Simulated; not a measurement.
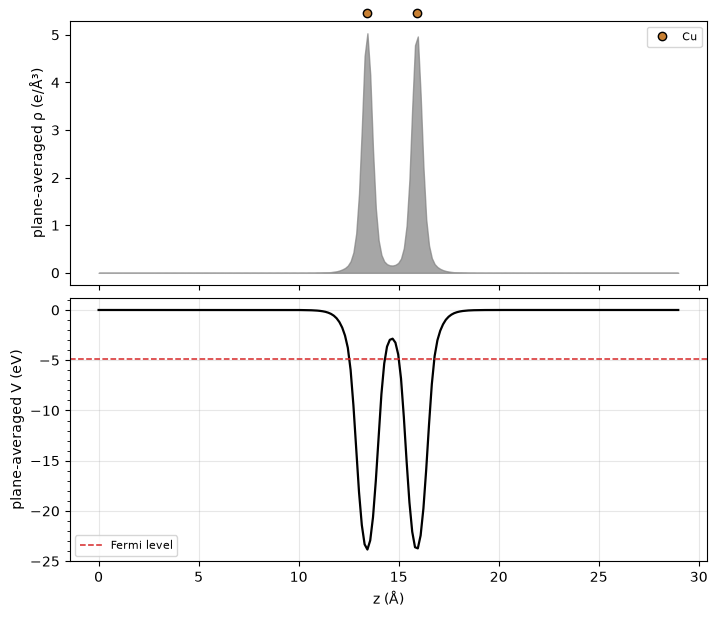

*Cu. Plane average of the electrostatic potential energy of an electron and of the valence electron density across the slab. Circles mark the heights of the atoms.*

A structure generated by program, which may or may not match a known phase; computed without spin polarisation.

All numbers below come from DFT PBE, scalar-relativistic, plane waves, PAW.

```cif
data_structure
_symmetry_space_group_name_H-M 'P 1'
_symmetry_Int_Tables_number 1
_cell_length_a 2.4542
_cell_length_b 2.4542
_cell_length_c 29.1154
_cell_angle_alpha 90.000
_cell_angle_beta 90.000
_cell_angle_gamma 120.000
_cell_volume 151.87
loop_
_atom_site_label
_atom_site_type_symbol
_atom_site_fract_x
_atom_site_fract_y
_atom_site_fract_z
_atom_site_occupancy
Cu1 Cu 0.00000 0.00000 0.33459 1
Cu2 Cu 0.00000 0.00000 0.24929 1
```

What is the work function?

Answer. The potential is flat in the vacuum, 4.89 eV above the Fermi level; this is the work function, the same on both faces.

How thick is the slab, and how wide the vacuum?

Answer. The outermost nuclei are 2.5 Å apart, in 2 atomic planes; the rest of the cell's height, 26.6 Å, is vacuum.

The PBE single point behind this (2 atoms in its input) needed 53 s on one thread of Intel Xeon Platinum 8259CL (Skylake/Cascade Lake), with a peak memory of 0.65 GiB. Command: `dft run input.yaml --threads 1 --pin off --max-ram 2048MiB --backend cpu --events-out ev --progress --plain --runs-dir out`. The host was shared, so the time is rough. The program was a development build.
